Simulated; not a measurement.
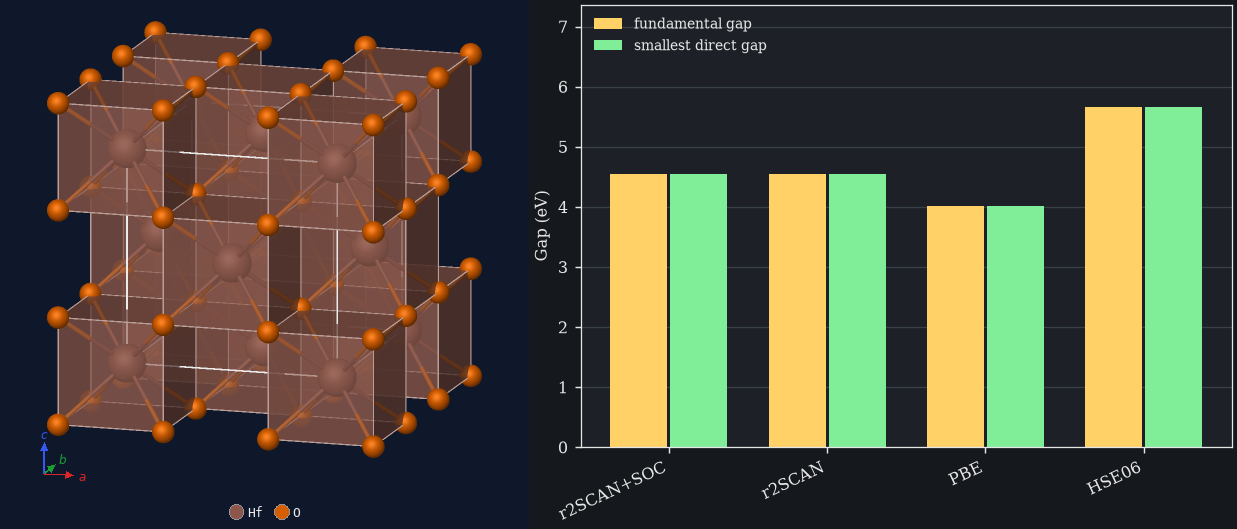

Gaps of HfO₂, space group Fm-3m, 3 atoms in the cell, fluorite type, hydrostatic strain −3.0%, at several levels of theory on one cell (plane waves and PAW; edges over the mesh and the special points).

**How does the gap depend on the level, and does its kind change?**

In rising order: PBE 4.02 eV, r2SCAN 4.54 eV, r2SCAN+SOC 4.54 eV and HSE06 5.67 eV. It is direct at every level.

Run times: 4 timed runs behind this took 0.73 to 58 s of wall time each, on 2 threads of AMD EPYC 7R13 (Zen 3), plus one NVIDIA H100 GPU for 2 of the runs. Shared hosts; development build.
